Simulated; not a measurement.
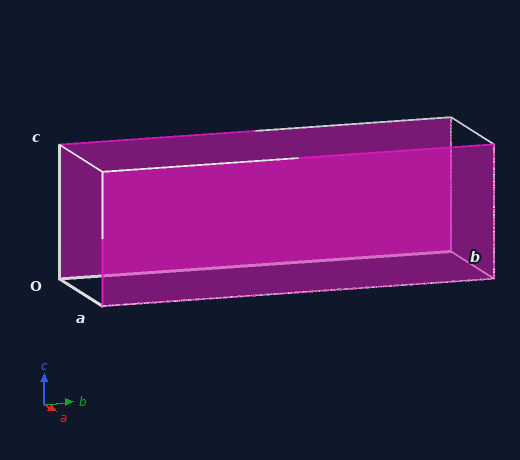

Every member of one family of equally spaced planes, hx + ky + lz = a whole number, that cuts the unit cell is shaded (one member passes through the origin O). Crystal: Rh, the end point of a relaxation with DFT, PBEsol, plane waves (420 eV) with PAW, scalar-relativistic; the starting structure was generated, so it need not be a known form of this composition. All values are computed from the atomic coordinates in the standard setting (tolerance 0.002 Å).

a = 2.647 Å, b = 8.040 Å, c = 2.676 Å, α = 90.00°, β = 90.00°, γ = 90.00°.

### Which (hkl) family is drawn?

(1 0 0); the opposite sign names the same planes. The member next to the origin meets the axes a at 1, b never, c never.

### What is the spacing?

d = 2.647 Å.

### The space group is Cmcm (No. 63). How many reflections hkl are equivalent to this one (itself included), and does it occur?

2 reflections are equivalent in the Laue class mmm. The reflection is systematically absent, by the centring.

Time and hardware: the PBEsol relaxation behind this (2 atoms in its input) took 4.3 min on 2 threads of AMD EPYC 7R43 (Zen 3). The command was `dft run input.yaml --threads 2 --pin off --max-ram 5120MiB --backend cpu --events-out ev --progress --plain --runs-dir out`. The host was shared with other jobs. The program was a development build.
